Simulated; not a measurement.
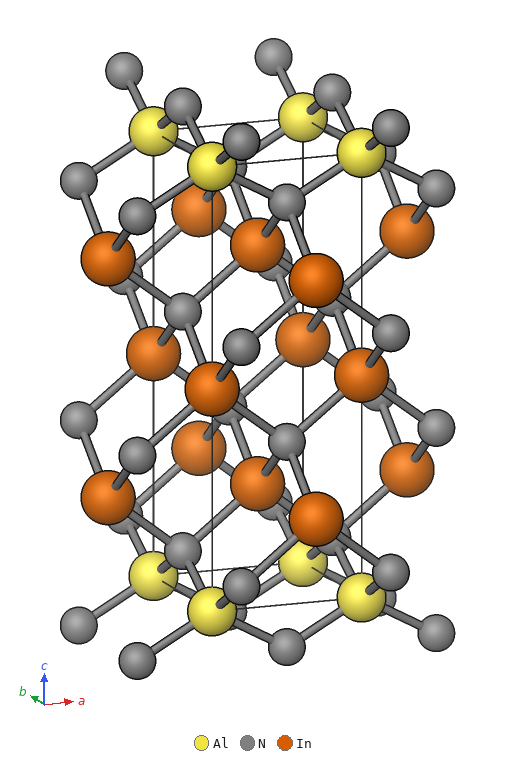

An orthographic ball-and-stick view of the structure, slightly off an axis. The edges of the conventional unit cell are marked. Outside the box, the atoms bonded to those within are drawn.

AlIn₃N₄, space group P-4m2 (No. 115), a = 3.41 Å, b = 3.41 Å, c = 9.72 Å, α = 90.00°, β = 90.00°, γ = 90.00°.

All computed values are from difference of finished runs, DFT, HSE06, plane waves, PAW. Settings: plane waves up to 420 eV.

### Is the electronic structure metallic or gapped?

A semiconductor at this level, with a gap of 1.23 eV.

Starting structure: a structure type filled with these elements by a generator (whether the compound takes this form wasn't checked). Earlier steps of the study, as a rule a relaxation of our own, may have changed the cell and positions, so they can lie some per cent off the listed ones. It was run through an electronic-structure code as a DFT input.
